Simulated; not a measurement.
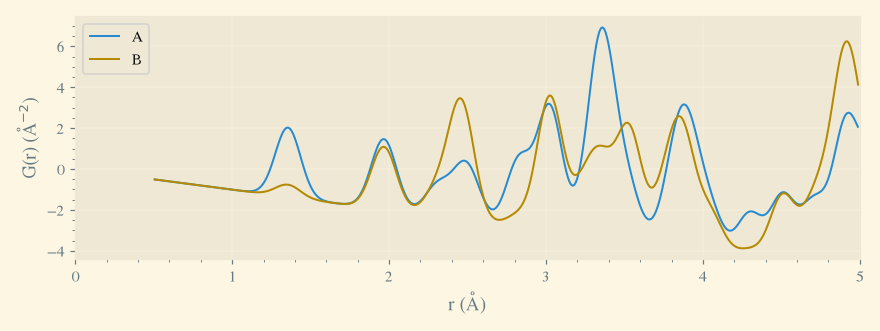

Two calculated pair distribution functions of the same structure of Al₃GaN₄, one with X-ray weights (atomic numbers) and one with neutron weights (tabulated coherent scattering lengths, natural isotope mix where the element has one), both with peak width σ = 0.08 Å. Basis of the simulation: the end point of a relaxation with the program, DFT PBE, scalar-relativistic, plane waves, PAW; the starting structure was generated, so it need not be a known form of this composition.

Q: Which curve is the neutron PDF?

A: Curve A is the neutron PDF and B the X-ray PDF. The weight that changes most is that of N–N (first at 1.36 Å): 0.08 for X-rays, 0.46 for neutrons.

Q: Give the weight with which each partial g(r) enters the total (Faber–Ziman weights, summing to 1).

A:
```
 pair  X-ray  neutron
Al–Al   0.16     0.04
Al–Ga   0.25     0.05
 Al–N   0.23     0.26
Ga–Ga   0.10     0.02
 Ga–N   0.18     0.18
  N–N   0.08     0.46
```

Scattering lengths used: Al 3.45 fm, Ga 7.29 fm, N 9.36 fm.

Cost: the PBE cell relaxation behind this (8 atoms in its input) needed 20 min of wall time on one thread of Arm Neoverse V2, with a peak memory of 1.4 GiB. Command: `dft run input.yaml --threads 1 --pin off --max-ram 2560MiB --backend cpu --events-out ev --progress --plain --runs-dir out`. The host was shared, and the program was a development build.
